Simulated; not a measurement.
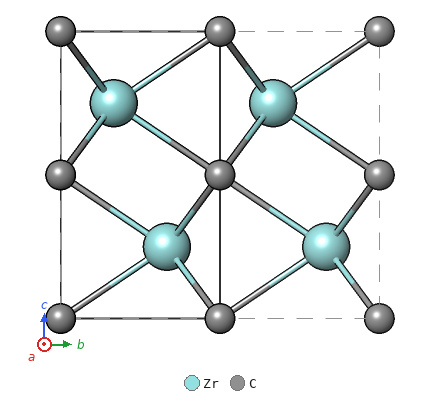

The structure, seen along [100]; the drawing may span several cells.

Structure (in its standard cell), the input geometry of an electronic-structure calculation (not necessarily at equilibrium); the starting structure was generated, so it need not be a known form of this composition:

```cif
data_structure
_symmetry_space_group_name_H-M 'P6_3/mmc'
_symmetry_Int_Tables_number 194
_cell_length_a 3.3502
_cell_length_b 3.3502
_cell_length_c 5.2273
_cell_angle_alpha 90.000
_cell_angle_beta 90.000
_cell_angle_gamma 120.000
_cell_volume 50.81
loop_
_atom_site_label
_atom_site_type_symbol
_atom_site_symmetry_multiplicity
_atom_site_Wyckoff_symbol
_atom_site_fract_x
_atom_site_fract_y
_atom_site_fract_z
_atom_site_occupancy
Zr1 Zr 2 c 0.33333 0.66667 0.25000 1
C1 C 2 a 0.00000 0.00000 0.00000 1
```

### What does the kinematic electron diffraction pattern along [100] look like at 200 kV (B = 0.5 Å²)?

The spots form a rectangular net whose two shortest vectors correspond to d = 5.23 Å and 2.90 Å, 90.0° apart. They are 0 0 1 (itself extinct) and 0 1 0. The pattern has symmetry 2mm. A screw axis and a glide plane both extinguish reflections such as 0 0 1, 0 0 3, 0 0 5; reflections such as 0 3 1, 0 3 3 are allowed by the space group but vanish because the atoms sit on special positions.

Strongest reflections with d > 1.07 Å, one of each family (|F|² from tabulated Gaussian fits of the electron scattering factors, times a small damping for the curvature of the Ewald sphere):

```tsv
hkl	d (Å)	I (strongest = 100)
0 1 1	2.537	100
0 0 2	2.614	73
0 1 2	1.942	47
0 0 4	1.307	46
0 1 3	1.494	31
0 2 1	1.398	26
```

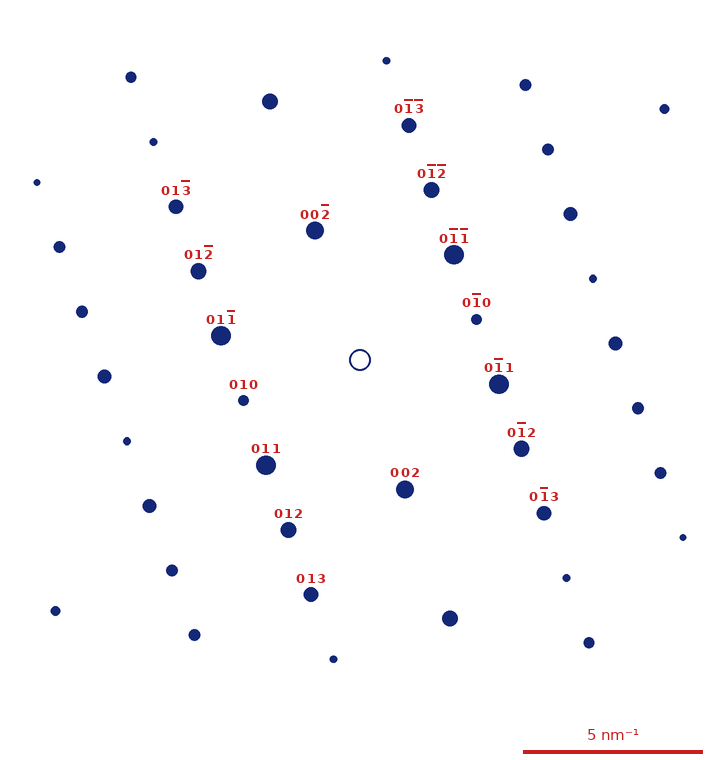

Calculated pattern, seen from the source side with [100] pointing towards the source.

Timing: the PBEsol single point behind this (4 atoms in its input) took 6.5 s of wall time on 4 threads (processor not recorded). The program was a development build.
